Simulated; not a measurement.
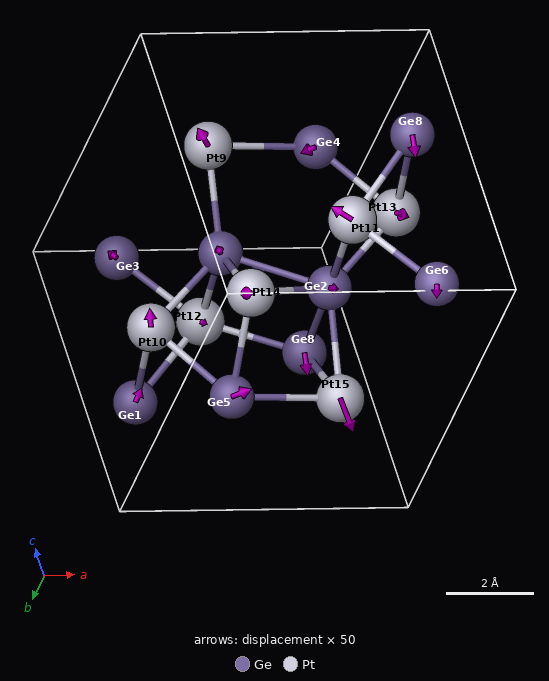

A relaxation of a crystal of Ge8Pt7 (a generated structure, set up in P1) (coarse preliminary run). The starting structure is drawn; purple arrows show the displacements (the part carried along by the change of the cell is left out), magnified 50 times.

A ball-and-stick model of the cell of the calculation, seen from a free direction.

Case: 1 of 8 Pt atoms taken out at random, relaxed further on a centred mesh.

The calculation used an electronic-structure code, DFT PBEsol, scalar-relativistic, plane waves, PAW.

Input
```yaml
crystal:
  lattice:
    - [5.5840179383, -3.6640131879, -0.0020517928]
    - [-5.582977288, -3.6623995871, 0.0028618469]
    - [0.0020876997, 3.6638730618, -6.1286236968]
  atoms:
    - { symbol: Ge, position: [0.1718121804, 0.987072836, 0.40656049] }
    - { symbol: Ge, position: [0.6781375658, 0.5132462418, 0.4423452116] }
    - { symbol: Ge, position: [0.2345898251, 0.9241691584, 0.9087647789] }
    - { symbol: Ge, position: [0.7381978332, 0.4261918316, 0.9103048235] }
    - { symbol: Ge, position: [0.258118891, 0.5809909009, 0.0864457215] }
    - { symbol: Ge, position: [0.7671170237, 0.0541985943, 0.0707647715] }
    - { symbol: Ge, position: [0.3515552327, 0.5282681498, 0.5927825243] }
    - { symbol: Ge, position: [0.8177107262, 0.9951735646, 0.5948748404] }
    - { symbol: Pt, position: [0.2767431108, 0.2782259831, 0.7989056628] }
    - { symbol: Pt, position: [0.024464236, 0.5252845496, 0.3099261026] }
    - { symbol: Pt, position: [0.5412482351, 0.0411720636, 0.3101315113] }
    - { symbol: Pt, position: [0.479684614, 0.9712832768, 0.6995412077] }
    - { symbol: Pt, position: [0.9705029416, 0.4750918221, 0.6954300072] }
    - { symbol: Pt, position: [0.2186896923, 0.2202271203, 0.1843566044] }
    - { symbol: Pt, position: [0.714099854, 0.7152084822, 0.1858917997] }
  symmetry: { detect: false }
basis:
  ecutwfc: 420
kpoints:
  mp_grid: { grid: [4, 4, 4] }
hamiltonian:
  xc: pbesol
scf:
  occupations: { method: gaussian, width: 0.1 }
  lower_state_search: "off"
output:
  forces: true
  stress: true
  eigenvalues: true
relax:
  adjacent_minimum: "off"
  f_tol: 0.04
  max_steps: 25
  cell: { stress_tol: 0.3 }
```

Run as
```bash
dft run input.yaml --threads 4 --pin off --max-ram 9216MiB --backend cpu --events-out ev --progress --plain --runs-dir out
```

**Which element moves most?**

Platinum: up to 0.018 Å, against 0.011 Å for germanium.

**What did the optimiser do to the structure, and how much energy did it gain?**

The largest move relative to the cell is that of Pt15, 0.018 Å along [2 3 −1]. Largest moves by element: Pt 0.018 Å, Ge 0.011 Å. Cell: a 6.679 → 6.696 Å (+0.3 %), b 6.677 → 6.697 Å (+0.3 %), c 7.140 → 7.115 Å (−0.4 %), α 106.4° → 106.2°, β 106.3° → 106.1°, γ 113.5° → 114.1°. Volume −0.1 %. Some distances before and after: Ge1–Pt11 2.660 → 2.646 Å, Ge7–Pt13 2.760 → 2.749 Å, Ge1–Pt15 2.527 → 2.516 Å, Ge3–Pt13 2.475 → 2.465 Å. The space group, which depends on the tolerance, stays P1 (No. 1). Over 2 accepted moves (3 points after the start) the energy falls by 10.7 meV per cell of the calculation. Largest force component: 0.12 eV/Å at the start, 0.022 eV/Å at the end. The pressure goes from −0.16 to 0.01 GPa. The SCF was repeated once at an unchanged geometry on a basis and grid sized afresh for the cell, which shifted the energy by 0.1 meV per cell of the calculation at most. Cost: 3.3 min on 4 threads of Arm Neoverse V1, on a shared host, peak memory 1.6 GiB.
